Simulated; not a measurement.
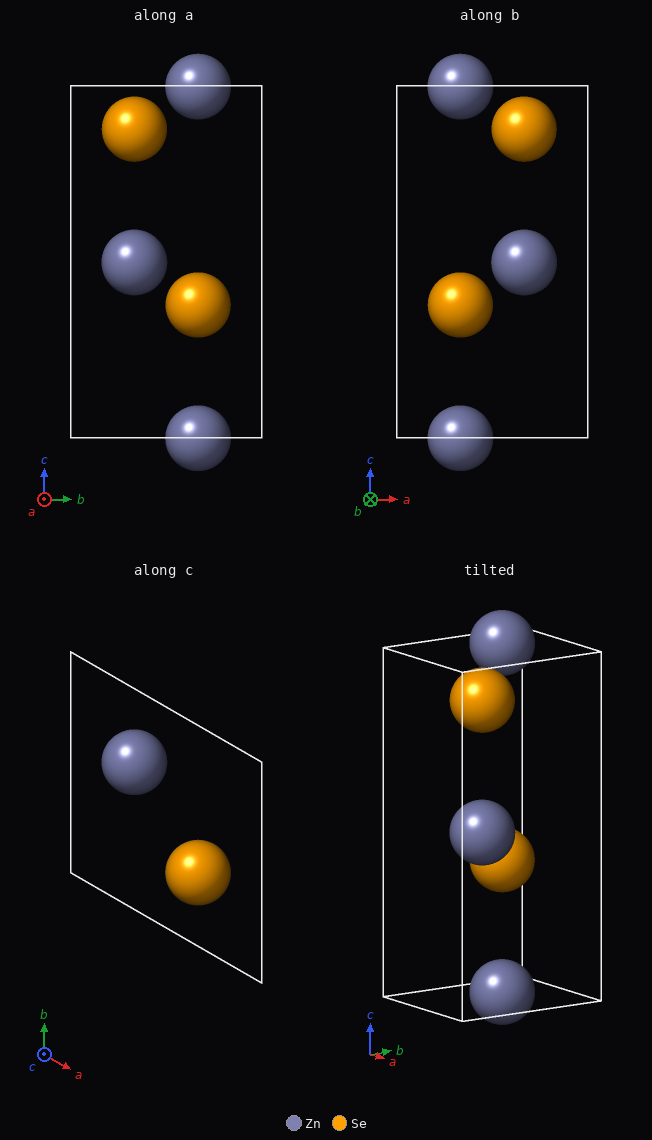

The crystal in a spheres-only representation, seen along the a axis, along the b axis, along the c axis and slightly off an axis. The frame is the conventional unit cell; atoms at its boundary are shown with their periodic copies.

Lattice parameters: a = 4.0798 Å, b = 4.0798 Å, c = 6.4963 Å, α = 90.000°, β = 90.000°, γ = 120.000°.

Convert the drawing into a CIF with its space group and independent sites, with free fractional coordinates to two decimals.

```cif
data_structure
_symmetry_space_group_name_H-M 'P 63 m c'
_symmetry_Int_Tables_number 186
_cell_length_a 4.0798
_cell_length_b 4.0798
_cell_length_c 6.4963
_cell_angle_alpha 90.000
_cell_angle_beta 90.000
_cell_angle_gamma 120.000
_cell_volume 93.64
loop_
_atom_site_label
_atom_site_type_symbol
_atom_site_symmetry_multiplicity
_atom_site_Wyckoff_symbol
_atom_site_fract_x
_atom_site_fract_y
_atom_site_fract_z
_atom_site_occupancy
Zn1 Zn 2 b 0.3333 0.6667 0.00 1
Se1 Se 2 b 0.3333 0.6667 0.38 1
```

Origin of the cell: a structure type filled with these elements by a generator (whether the compound takes this form wasn't checked). The cell was then strained or its atoms displaced on purpose. A calculation with the program used it as input.

The HSE06 single point behind this (4 atoms in its input) needed 5.3 min on 2 threads (processor not recorded). The program was a development build.
